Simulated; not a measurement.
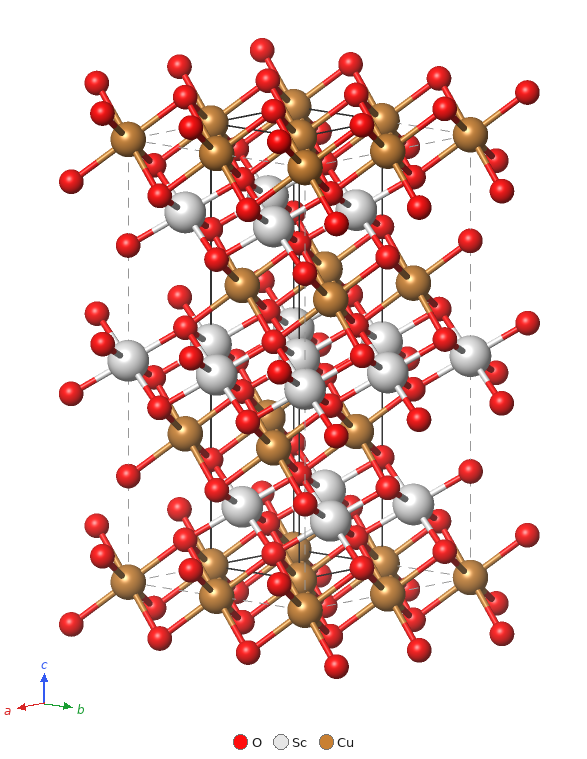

Ball-and-stick drawing of the structure, looking from a general direction. The drawn cell (a repeat of the simulation cell) (solid box) is repeated to 2×2×1 cells. Some neighbours outside the box are added.

ScCuO2, a = 3.13 Å, b = 3.17 Å, c = 14.77 Å, α = 90.00°, β = 90.00°, γ = 119.63°.

Electronic-structure method: DFT, r2SCAN, plane waves, PAW. Parameters: E_cut = 500 eV, k-points about 0.23 Å⁻¹ apart, no spin polarisation.

> Classify it as metallic or gapped, with the value.

A semiconductor at this level, with a gap of 1.41 eV, indirect; the smallest direct gap is 2.08 eV.

> What is the computed pressure?

The computed pressure is 2.8 GPa (compressed: it would expand). The stress isn't hydrostatic: its largest component is 4.6 GPa in size.

The cell started as a structure type filled with these elements by a generator (whether the compound takes this form wasn't checked). The cell was then strained or its atoms displaced on purpose. A calculation with the program used it as input.

Timing: a run of the r2SCAN single point behind this (4 atoms in its input) took 39 s of wall time on 2 threads of Arm Neoverse N1, with a peak memory of 0.65 GiB. The host was shared with other jobs. The program was a development build.
